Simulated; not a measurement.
## PtSe$_{2}$: a changed input and its effect

System: PtSe$_{2}$ (Fm-3m, 3 atoms in the cell).
Method of run 1: DFT, PBE, plane waves, PAW, no spin polarisation.

The structure was built on a prototype by a generator. The geometry comes from this level: r2SCAN. Text and figures count atoms from 1; the logs count them from 0 in places.

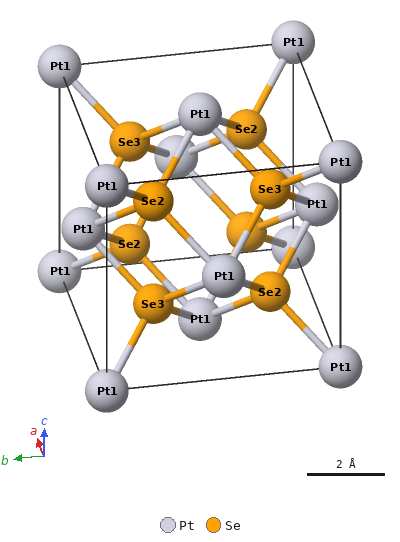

The structure as given in the input (ball-and-stick view of the cell 4 times as large as that of the calculation, set on its symmetry axes, seen at an oblique angle; atoms are numbered from 1 in the order of the input).

### Input file, run 1
```yaml
crystal:
  lattice:
    - [0.0, 3.130895781, 3.130895781]
    - [3.130895781, 0.0, 3.130895781]
    - [3.130895781, 3.130895781, 0.0]
  atoms:
    - { symbol: Pt, position: [0.0, 0.0, 0.0] }
    - { symbol: Se, position: [0.25, 0.25, 0.25] }
    - { symbol: Se, position: [0.75, 0.75, 0.75] }
kpoints:
  mp_grid: { grid: [8, 8, 8] }
  band_path:
    path:
      - [0.0, 0.0, 0.0]
      - [0.5, 0.0, 0.5]
      - [0.625, 0.25, 0.625]
      - [0.375, 0.375, 0.75]
      - [0.5, 0.5, 0.5]
      - [0.5, 0.25, 0.75]
      - [0.1, 0.0, 0.1]
    npoints: 1
hamiltonian:
  xc: pbe
scf:
  occupations: { method: fermi_dirac, width: 0.02 }
  n_extra_bands: 4
output:
  forces: true
  stress: true
  eigenvalues: true
```

Command:
```bash
dft run input.yaml --threads 2 --pin off --max-ram 2764MiB --backend cpu --events-out ev --progress --plain --runs-dir out
```

Hardware: 2 threads of Arm Neoverse V1, 24 GiB of memory available, shared host.

### Output, shortened to warnings, some set-up lines, iterations and results (run 1)
```
Basis set: ecut = 420 eV, 1243 PW (Γ), exchange–correlation on 60×60×60 points (8 copies of the dense FFT grid, shifted against one another)
Symmetry: 48 space group operations
k-points: 29 of 512
Initial density: superposition of atomic densities (neutral atoms: chi_scale 0, normalization atom), corrected by the library's trained network
[...]
SCF iter   1: F=—  HF=-23460.877949 eV  |F-HF|=—  |Δ(HF+E_count)|=         —  Δρ=5.22e-3  dr2=1.06e-2  ethr=1.77e-3  ⟨swp⟩=5.9  Hψ=3110  notcnv=0
SCF iter   2: F=—  HF=-23460.877068 eV  |F-HF|=—  |Δ(HF+E_count)|=   8.81e-4  Δρ=1.31e-3  dr2=1.73e-3  ethr=2.11e-5  ⟨swp⟩=2.1  Hψ=1507  notcnv=0
SCF iter   3: F=—  HF=-23460.877207 eV  |F-HF|=—  |Δ(HF+E_count)|=   1.38e-4  Δρ=9.33e-4  dr2=7.90e-4  ethr=3.46e-6  ⟨swp⟩=2.2  Hψ=1571  notcnv=0
SCF iter   4: F=—  HF=-23460.877107 eV  |F-HF|=—  |Δ(HF+E_count)|=   9.97e-5  Δρ=4.69e-4  dr2=2.68e-4  ethr=1.58e-6  ⟨swp⟩=2.0  Hψ=1447  notcnv=0
SCF iter   5: F=—  HF=-23460.877062 eV  |F-HF|=—  |Δ(HF+E_count)|=   4.48e-5  Δρ=2.07e-4  dr2=3.93e-5  ethr=5.35e-7  ⟨swp⟩=2.1  Hψ=1453  notcnv=0
SCF iter   6: F=—  HF=-23460.877066 eV  |F-HF|=—  |Δ(HF+E_count)|=   3.59e-6  Δρ=1.16e-4  dr2=1.29e-5  ethr=7.86e-8  ⟨swp⟩=1.7  Hψ=1223  notcnv=0
SCF iter   7: F=—  HF=-23460.877064 eV  |F-HF|=—  |Δ(HF+E_count)|=   1.35e-6  Δρ=2.04e-5  dr2=3.06e-7  ethr=2.59e-8  ⟨swp⟩=2.3  Hψ=1173  notcnv=0
SCF iter   8: F=-23460.877064 eV  HF=-23460.877064 eV  |F-HF|=3.45e-9  |Δ(HF+E_count)|=   2.12e-7  Δρ=1.78e-6  dr2=1.35e-9  ethr=2.00e-10  ⟨swp⟩=5.0  Hψ=3194  notcnv=0
SCF 1 converged in 8 iterations: F = -23460.877064 eV  dr2 = 1.35e-9
NSCF: frozen V_eff on 7 k-points
SCF converged after 8 iterations
Free energy (F): -23460.877064 eV
Harris-Foulkes:  -23460.877064 eV  (|F-HF|=3.45e-9)
Internal energy: -23460.868021 eV  (E = F + TS)
E sigma→0 (E₀):  -23460.872543 eV
Entropy (-TS):   -0.009043 eV (-3.014 meV/atom)
Fermi energy:    13.730808 eV
--- Per-component energies (eV) ---
  E_band       = -955.691966
  E_kinetic    = 871.126141
  E_local      = -6485.077670  (includes V_loc(G=0)·N_el)
  E_nonlocal   = -987.360428
  E_hartree    = 2998.766148
  E_xc         = -468.900123
  E_vxc        = -497.455534  (∫ρ·V_xc dr)
  E_paw        = -13278.545669  (= ΣΔE_a)
  E_vpaw       = 145.545112  (= ΣTr[D̂ρ^β])
  E_aug_tail   = -0.000908  (compensation charges beyond the density's cutoff)
  E_ewald      = -6110.875513
  E_smearing   = -0.009043  (= −TS)
  E_closure    = -0.000000  (closes the sum)
  Σ components = -23460.877064   (vs F -23460.877064, Δ=0.00e0)
--- Forces (eV/Å), atoms counted from 1 ---
  atom   1  Pt    -0.00000000     0.00000000     0.00000000
  atom   2  Se     0.00000000    -0.00000000    -0.00000000
  atom   3  Se    -0.00000000    -0.00000000     0.00000000
  max |Σ_I F_I| component: 1.85e-17 eV/Å
--- Stress (GPa, compression-positive) ---
        1.485906       0.000000       0.000000
        0.000000       1.485906      -0.000000
       -0.000000       0.000000       1.485906
  P = ⅓ Tr σ = 1.4859 GPa (14.859 kbar)
```

For run 2 the input was changed thus:
```diff
-  mp_grid: { grid: [8, 8, 8] }
+  mp_grid: { grid: [4, 4, 4] }
+basis:
+  ecutwfc: 260
```

Predict how the results change.

The free energy of run 2 is 489.7 meV per atom higher, the joint effect of these numerical settings. The pressure goes from 1.49 to 2.55 GPa. The number of SCF iterations is the same. The irreducible k-points go from 29 to 8. The plane waves at Γ go from 1243 to 561.

### Output, shortened to warnings, some set-up lines, iterations and results (run 2)
```
Warning: basis.ecutwfc = 260 eV is below the records' recommended 420 eV, and the density's cutoff is lower with it unless basis.ecutrho_ratio is high enough to keep the records' density cutoff: compare with a run at a higher cutoff
Basis set: ecut = 260 eV, 561 PW (Γ), exchange–correlation on 48×48×48 points (8 copies of the dense FFT grid, shifted against one another)
Symmetry: 48 space group operations
k-points: 8 of 64
Initial density: superposition of atomic densities (neutral atoms: chi_scale 0, normalization atom), corrected by the library's trained network
[...]
SCF iter   1: F=—  HF=-23459.490545 eV  |F-HF|=—  |Δ(HF+E_count)|=         —  Δρ=2.12e-2  dr2=2.04e-1  ethr=1.77e-3  ⟨swp⟩=5.1  Hψ=808  notcnv=0
SCF iter   2: F=—  HF=-23459.443031 eV  |F-HF|=—  |Δ(HF+E_count)|=   4.75e-2  Δρ=8.81e-3  dr2=8.69e-2  ethr=4.08e-4  ⟨swp⟩=2.0  Hψ=528  notcnv=0
SCF iter   3: F=—  HF=-23459.409755 eV  |F-HF|=—  |Δ(HF+E_count)|=   3.33e-2  Δρ=4.35e-3  dr2=2.25e-2  ethr=1.74e-4  ⟨swp⟩=2.0  Hψ=432  notcnv=0
SCF iter   4: F=—  HF=-23459.408579 eV  |F-HF|=—  |Δ(HF+E_count)|=   1.18e-3  Δρ=2.44e-3  dr2=6.83e-3  ethr=4.51e-5  ⟨swp⟩=2.0  Hψ=257  notcnv=0
SCF iter   5: F=—  HF=-23459.407872 eV  |F-HF|=—  |Δ(HF+E_count)|=   7.07e-4  Δρ=2.23e-4  dr2=2.57e-5  ethr=1.37e-5  ⟨swp⟩=1.8  Hψ=241  notcnv=0
SCF iter   6: F=—  HF=-23459.407848 eV  |F-HF|=—  |Δ(HF+E_count)|=   2.42e-5  Δρ=5.46e-5  dr2=8.90e-7  ethr=5.13e-8  ⟨swp⟩=2.0  Hψ=429  notcnv=0
SCF iter   7: F=—  HF=-23459.407850 eV  |F-HF|=—  |Δ(HF+E_count)|=   2.24e-6  Δρ=1.24e-5  dr2=1.18e-7  ethr=2.00e-10  ⟨swp⟩=5.4  Hψ=909  notcnv=0
SCF iter   8: F=-23459.407850 eV  HF=-23459.407850 eV  |F-HF|=8.42e-9  |Δ(HF+E_count)|=   2.75e-8  Δρ=3.61e-6  dr2=1.20e-8  ethr=2.00e-10  ⟨swp⟩=4.2  Hψ=668  notcnv=0
SCF 1 converged in 8 iterations: F = -23459.407850 eV  dr2 = 1.20e-8
NSCF: frozen V_eff on 7 k-points
SCF converged after 8 iterations
Free energy (F): -23459.407850 eV
Harris-Foulkes:  -23459.407850 eV  (|F-HF|=8.42e-9)
Internal energy: -23459.397601 eV  (E = F + TS)
E sigma→0 (E₀):  -23459.402725 eV
Entropy (-TS):   -0.010249 eV (-3.416 meV/atom)
Fermi energy:    13.701583 eV
--- Per-component energies (eV) ---
  E_band       = -970.284414
  E_kinetic    = 877.553208
  E_local      = -6484.794702  (includes V_loc(G=0)·N_el)
  E_nonlocal   = -981.075206
  E_hartree    = 2999.388436
  E_xc         = -470.500848
  E_vxc        = -499.476915  (∫ρ·V_xc dr)
  E_paw        = -13289.076925  (= ΣΔE_a)
  E_vpaw       = 118.747509  (= ΣTr[D̂ρ^β])
  E_aug_tail   = -0.016051  (compensation charges beyond the density's cutoff)
  E_ewald      = -6110.875513
  E_smearing   = -0.010249  (= −TS)
  E_closure    = -0.000000  (closes the sum)
  Σ components = -23459.407850   (vs F -23459.407850, Δ=0.00e0)
--- Forces (eV/Å), atoms counted from 1 ---
  atom   1  Pt    -0.00000000    -0.00000000    -0.00000000
  atom   2  Se    -0.00000000     0.00000000     0.00000000
  atom   3  Se    -0.00000000     0.00000000     0.00000000
  max |Σ_I F_I| component: 2.41e-16 eV/Å
--- Stress (GPa, compression-positive) ---
        2.546428       0.000000       0.000000
       -0.000000       2.546428       0.000000
        0.000000      -0.000000       2.546428
  P = ⅓ Tr σ = 2.5464 GPa (25.464 kbar)
```

### The two runs side by side

```tsv
quantity	run 1	run 2
outcome	converged	converged
free energy per atom (eV)	−7820.2924	−7819.8026
energy per atom, smearing taken to zero (eV)	−7820.2908	−7819.8009
gap on the mesh (eV)	0.00	0.00
pressure (GPa)	1.49	2.55
largest force (eV/Å)	0.000	0.000
SCF iterations	8	8
irreducible k-points	29	8
plane waves at Γ	1243	561
wall time (shared host)	2.1 s	0.61 s
```

For both runs: Spin–orbit coupling is left out, which matters for Pt. For run 2: Warnings: the cutoff is below the recommended one.
